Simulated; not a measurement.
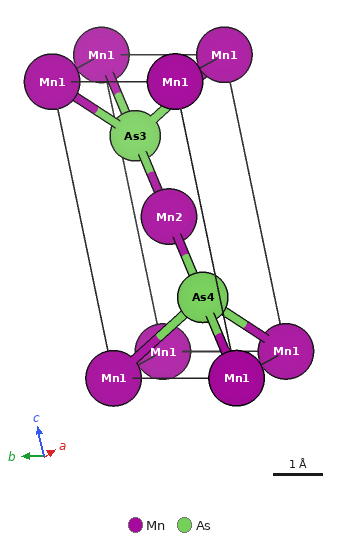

**Figure 1.** The structure (ball-and-stick view of the reduced cell, seen at an oblique angle; atoms are numbered from 1 in the order of the input).

# Two runs on MnAs

System: MnAs (4 atoms in the cell).
Method of run A: DFT with r2SCAN, PAW plane waves, spin-polarised.

The structure is a generated one, with these elements put on the sites of a known structure type; it need not be a known phase. Text and figures count atoms from 1; the logs count them from 0 in places.

### The input, run A
```yaml
crystal:
  lattice:
    - [5.17192615, 2.58596308, 2.58596308]
    - [2.58596308, 5.17192615, 2.58596308]
    - [2.58596308, 2.58596308, 5.17192615]
  atoms:
    - { symbol: Mn, position: [0.0, 0.0, 0.0], spin: 3.9 }
    - { symbol: Mn, position: [0.5, 0.5, 0.5], spin: 3.9 }
    - { symbol: As, position: [0.25, 0.25, 0.25] }
    - { symbol: As, position: [0.75, 0.75, 0.75] }
kpoints:
  mp_grid: { grid: [6, 6, 6], shift: [0, 0, 0] }
magnetization:
  spin_polarized: true
scf:
  occupations: { method: fermi_dirac }
hamiltonian:
  pseudopotentials: { kind: paw }
  xc: r2scan
basis:
  ecutwfc: 500
output:
  forces: true
  stress: true
  eigenvalues: true
  write_density: true
  write_potential: true
  elf: true
  volumetric_format: npy
```

Launched with:
```bash
dft run input.yaml --threads 1 --pin off --max-ram 2560MiB --backend cpu --events-out ev --progress --plain --runs-dir out
```

Hardware: 1 thread of Arm Neoverse V1, 24 GiB of memory available, shared host.

### Output, shortened to warnings, some set-up lines, iterations and results (run A)
```
Basis set: ecut = 500 eV, 1779 PW (Γ), FFT grids on a1−a2, a2, −a2+a3, exchange–correlation on 108×192×108 points (64 copies of the dense FFT grid, shifted against one another)
Symmetry: 24 space group operations
k-points: 32 of 216
Initial density: superposition of atomic densities (chi_scale 0.1, normalization cell)
[...]
SCF iter   1: F=—  HF=-17537.656309 eV  |F-HF|=—  |Δ(HF+E_count)|=         —  Δρ=3.14e-2 (↑1.97e-2 ↓3.14e-2)  dr2=5.22e-1  dr2_τ=7.52e-3  dr2_m=3.36e-1  M=7.832 μB ∫|m|=8.403 …
SCF iter   2: F=—  HF=-17537.970044 eV  |F-HF|=—  |Δ(HF+E_count)|=   3.14e-1  Δρ=1.10e-2 (↑1.10e-2 ↓1.09e-2)  dr2=2.04e-1  dr2_τ=1.71e-3  dr2_m=1.89e-2  M=7.833 μB ∫|m|=8.644 …
SCF iter   3: F=—  HF=-17537.917382 eV  |F-HF|=—  |Δ(HF+E_count)|=         —  Δρ=1.21e-2 (↑1.21e-2 ↓8.59e-3)  dr2=1.84e-1  dr2_τ=2.47e-3  dr2_m=3.55e-3  M=7.818 μB ∫|m|=8.803 …
SCF iter   4: F=—  HF=-17538.294527 eV  |F-HF|=—  |Δ(HF+E_count)|=   3.77e-1  Δρ=7.32e-3 (↑6.56e-3 ↓7.32e-3)  dr2=9.09e-2  dr2_τ=1.45e-3  dr2_m=1.53e-4  M=7.821 μB ∫|m|=8.802 …
SCF iter   5: F=—  HF=-17538.697343 eV  |F-HF|=—  |Δ(HF+E_count)|=   4.03e-1  Δρ=3.06e-3 (↑3.03e-3 ↓3.06e-3)  dr2=2.22e-2  dr2_τ=1.51e-4  dr2_m=1.45e-4  M=7.840 μB ∫|m|=8.778 …
[... 9 lines ...]
SCF iter  15: F=—  HF=-17538.754940 eV  |F-HF|=—  |Δ(HF+E_count)|=   4.42e-6  Δρ=8.87e-6 (↑4.51e-6 ↓8.87e-6)  dr2=1.24e-7  dr2_τ=5.48e-10  dr2_m=9.12e-9  M=7.859 μB …
SCF iter  16: F=—  HF=-17538.754941 eV  |F-HF|=—  |Δ(HF+E_count)|=   4.66e-7  Δρ=2.79e-6 (↑2.79e-6 ↓1.88e-6)  dr2=5.61e-9  dr2_τ=7.32e-11  dr2_m=7.96e-10  M=7.860 μB …
SCF iter  17: F=—  HF=-17538.754941 eV  |F-HF|=—  |Δ(HF+E_count)|=   1.65e-7  Δρ=1.92e-6 (↑1.92e-6 ↓1.59e-6)  dr2=1.71e-9  dr2_τ=3.64e-11  dr2_m=5.64e-10  M=7.860 μB …
SCF iter  18: F=-17538.754941 eV  HF=-17538.754941 eV  |F-HF|=1.46e-8  |Δ(HF+E_count)|=   7.13e-8  Δρ=3.08e-6 (↑1.79e-6 ↓3.08e-6)  dr2=1.84e-8  dr2_τ=5.51e-11  dr2_m=3.15e-10 …
SCF 1 converged in 18 iterations: F = -17538.754941 eV  dr2 = 1.84e-8
this state was not tested for a lower state beside it, because the mixer in use, unlike msr1, does not test its closes by its own steps (another_mixer; see scf.mixing.algorithm and scf.lower_state_search)
SCF converged after 18 iterations
Magnetization: 7.8595 μB (33.9297 up, 26.0703 down)
Absolute magnetization: 8.7515 μB (∫|ρ↑−ρ↓|, with the PAW one-centre terms)
Spin contamination: 0.4378 ħ² per cell (⟨S²⟩ above its minimum at these occupations)
Per-site moments (μB) at R_I (Å): [(3.922727832244143, 1.0667097674062502), (3.9227278322441403, 1.0667097674062498), (-0.1557377930169862, 1.0667097674062502), (-0.1557377930169854, 1.0667097674062498)]
Free energy (F): -17538.754941 eV
Harris-Foulkes:  -17538.754941 eV  (|F-HF|=1.46e-8)
Internal energy: -17538.719103 eV  (E = F + TS)
E sigma→0 (E₀):  -17538.737022 eV
Entropy (-TS):   -0.035837 eV (-8.959 meV/atom)
Fermi energy:    13.044721 eV
--- Per-component energies (eV) ---
  E_band       = -990.125354
  E_kinetic    = 809.851694
  E_local      = -7110.682032  (includes V_loc(G=0)·N_el)
  E_nonlocal   = -838.196436
  E_hartree    = 3405.740433
  E_xc         = -366.018185
  E_vxc        = -488.302957  (∫ρ·V_xc dr)
  E_paw        = -6326.305827  (= ΣΔE_a)
  E_vpaw       = -204.686683  (= ΣTr[D̂ρ^β])
  E_aug_tail   = -0.000021  (compensation charges beyond the density's cutoff)
  E_vtau       = 30.400526  (kinetic-family band-sum trace: ∫τ·v_τ [+ j·A + Jᵃ·Aᵃ] dr)
  E_ewald      = -7109.627827
  E_core_change = -3.480902  (= ΣΔE_core)
  E_smearing   = -0.035837  (= −TS)
  E_closure    = 0.000000  (closes the sum)
  Σ components = -17538.754941   (vs F -17538.754941, Δ=0.00e0)
--- Forces (eV/Å), atoms counted from 1 ---
  atom   1  Mn    -0.00000000     0.00000000     0.00000000
  atom   2  Mn     0.00000000    -0.00000000    -0.00000000
  atom   3  As    -0.00000000     0.00000000    -0.00000000
  atom   4  As    -0.00000000     0.00000000     0.00000000
  max |Σ_I F_I| component: 5.89e-29 eV/Å
--- Stress (GPa, compression-positive) ---
        2.502419      -0.120705      -0.120705
       -0.120705       2.502419      -0.120705
       -0.120705      -0.120705       2.502419
  P = ⅓ Tr σ = 2.5024 GPa (25.024 kbar)
```

For run B the input was changed thus:
```diff
+  n_extra_bands: 16
+  dispersion: d4
```

How does run B compare with run A?

The total energies belong to different models, so their difference says nothing on which is more stable or more accurate. The pressure goes from 2.50 to 1.12 GPa. The dispersion correction adds attraction between all atoms, which pulls the cell inwards and lowers the pressure. The number of SCF iterations is the same.

### Output, shortened to warnings, some set-up lines, iterations and results (run B)
```
Basis set: ecut = 500 eV, 1779 PW (Γ), FFT grids on a1−a2, a2, −a2+a3, exchange–correlation on 108×192×108 points (64 copies of the dense FFT grid, shifted against one another)
Symmetry: 24 space group operations
k-points: 32 of 216
Initial density: superposition of atomic densities (chi_scale 0.1, normalization cell)
[...]
SCF iter   1: F=—  HF=-17538.324126 eV  |F-HF|=—  |Δ(HF+E_count)|=         —  Δρ=3.14e-2 (↑1.97e-2 ↓3.14e-2)  dr2=5.24e-1  dr2_τ=7.55e-3  dr2_m=3.36e-1  M=7.832 μB ∫|m|=8.403 …
SCF iter   2: F=—  HF=-17538.652783 eV  |F-HF|=—  |Δ(HF+E_count)|=   3.29e-1  Δρ=1.09e-2 (↑1.03e-2 ↓1.09e-2)  dr2=2.06e-1  dr2_τ=1.65e-3  dr2_m=1.58e-2  M=7.832 μB ∫|m|=8.639 …
SCF iter   3: F=—  HF=-17538.662274 eV  |F-HF|=—  |Δ(HF+E_count)|=         —  Δρ=1.24e-2 (↑1.24e-2 ↓8.05e-3)  dr2=1.76e-1  dr2_τ=2.38e-3  dr2_m=4.94e-3  M=7.822 μB ∫|m|=8.826 …
SCF iter   4: F=—  HF=-17538.989181 eV  |F-HF|=—  |Δ(HF+E_count)|=   3.27e-1  Δρ=7.17e-3 (↑6.54e-3 ↓7.17e-3)  dr2=8.77e-2  dr2_τ=1.38e-3  dr2_m=1.03e-4  M=7.824 μB ∫|m|=8.826 …
SCF iter   5: F=—  HF=-17539.352058 eV  |F-HF|=—  |Δ(HF+E_count)|=   3.63e-1  Δρ=3.21e-3 (↑3.17e-3 ↓3.21e-3)  dr2=2.43e-2  dr2_τ=1.69e-4  dr2_m=1.93e-4  M=7.840 μB ∫|m|=8.791 …
[... 9 lines ...]
SCF iter  15: F=—  HF=-17539.423983 eV  |F-HF|=—  |Δ(HF+E_count)|=   1.96e-6  Δρ=4.64e-6 (↑4.64e-6 ↓3.78e-6)  dr2=2.42e-8  dr2_τ=2.67e-10  dr2_m=1.77e-9  M=7.860 μB …
SCF iter  16: F=—  HF=-17539.423982 eV  |F-HF|=—  |Δ(HF+E_count)|=   5.48e-7  Δρ=3.66e-6 (↑3.33e-6 ↓3.66e-6)  dr2=6.45e-9  dr2_τ=1.67e-10  dr2_m=2.24e-9  M=7.860 μB …
SCF iter  17: F=—  HF=-17539.423982 eV  |F-HF|=—  |Δ(HF+E_count)|=   3.93e-7  Δρ=3.13e-6 (↑3.13e-6 ↓1.66e-6)  dr2=7.80e-9  dr2_τ=5.74e-11  dr2_m=7.80e-10  M=7.860 μB …
SCF iter  18: F=-17539.423982 eV  HF=-17539.423982 eV  |F-HF|=7.70e-9  |Δ(HF+E_count)|=   1.22e-7  Δρ=2.12e-6 (↑2.12e-6 ↓1.25e-6)  dr2=7.37e-10  dr2_τ=4.22e-11  dr2_m=1.74e-9 …
SCF 1 converged in 18 iterations: F = -17539.423982 eV  dr2 = 7.37e-10
this state was not tested for a lower state beside it, because the mixer in use, unlike msr1, does not test its closes by its own steps (another_mixer; see scf.mixing.algorithm and scf.lower_state_search)
SCF converged after 18 iterations
Magnetization: 7.8595 μB (33.9297 up, 26.0703 down)
Absolute magnetization: 8.7515 μB (∫|ρ↑−ρ↓|, with the PAW one-centre terms)
Spin contamination: 0.4378 ħ² per cell (⟨S²⟩ above its minimum at these occupations)
Per-site moments (μB) at R_I (Å): [(3.9227289452928957, 1.0667097674062502), (3.922728945292893, 1.0667097674062498), (-0.15575190939785388, 1.0667097674062502), (-0.15575190939785338, 1.0667097674062498)]
Free energy (F): -17539.423982 eV
Harris-Foulkes:  -17539.423982 eV  (|F-HF|=7.70e-9)
Internal energy: -17539.388146 eV  (E = F + TS)
E sigma→0 (E₀):  -17539.406064 eV
Entropy (-TS):   -0.035836 eV (-8.959 meV/atom)
Fermi energy:    13.044718 eV
--- Per-component energies (eV) ---
  E_band       = -990.128585
  E_kinetic    = 809.851885
  E_local      = -7110.688633  (includes V_loc(G=0)·N_el)
  E_nonlocal   = -838.193910
  E_hartree    = 3405.745569
  E_xc         = -366.017823
  E_vxc        = -488.302497  (∫ρ·V_xc dr)
  E_paw        = -6326.307444  (= ΣΔE_a)
  E_vpaw       = -204.688844  (= ΣTr[D̂ρ^β])
  E_aug_tail   = -0.000021  (compensation charges beyond the density's cutoff)
  E_vtau       = 30.400529  (kinetic-family band-sum trace: ∫τ·v_τ [+ j·A + Jᵃ·Aᵃ] dr)
  E_ewald      = -7109.627827
  E_disp       = -0.669041  (pairwise vdW)
  E_core_change = -3.480902  (= ΣΔE_core)
  E_smearing   = -0.035836  (= −TS)
  E_closure    = 0.000000  (closes the sum)
  Σ components = -17539.423982   (vs F -17539.423982, Δ=0.00e0)
--- Forces (eV/Å), atoms counted from 1 ---
  atom   1  Mn     0.00000000     0.00000000     0.00000000
  atom   2  Mn     0.00000000    -0.00000000     0.00000000
  atom   3  As    -0.00000000     0.00000000    -0.00000000
  atom   4  As    -0.00000000     0.00000000     0.00000000
  max |Σ_I F_I| component: 7.36e-29 eV/Å
--- Stress (GPa, compression-positive) ---
        1.122499      -0.120699      -0.120699
       -0.120699       1.122499      -0.120699
       -0.120699      -0.120699       1.122499
  P = ⅓ Tr σ = 1.1225 GPa (11.225 kbar)
```

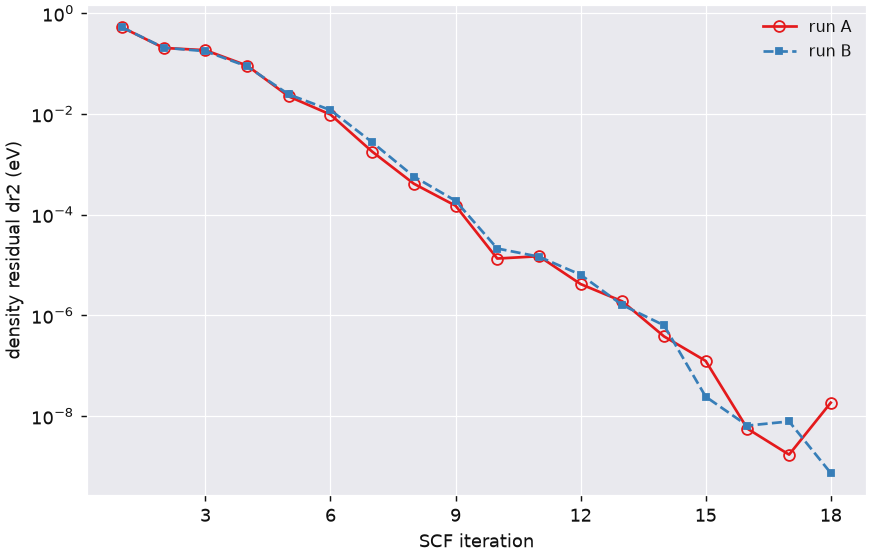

**Figure 2.** Convergence of the two runs: density residual dr2 against the SCF iteration. Run A takes 18 iterations in all, and run B takes 18.

### The two runs side by side

```csv
quantity,run A,run B
outcome,converged,converged
free energy per atom (eV),−4384.6887,−4384.8560
"energy per atom, smearing taken to zero (eV)",−4384.6843,−4384.8515
net moment of the cell (μB),7.86,7.86
absolute moment of the cell (μB),8.75,8.75
pressure (GPa),2.50,1.12
largest force (eV/Å),0.000,0.000
SCF iterations,18,18
irreducible k-points,32,32
plane waves at Γ,1779,1779
wall time (shared host),57 s,61 s
```

For both runs: Warnings: the state was not tested for a lower one.
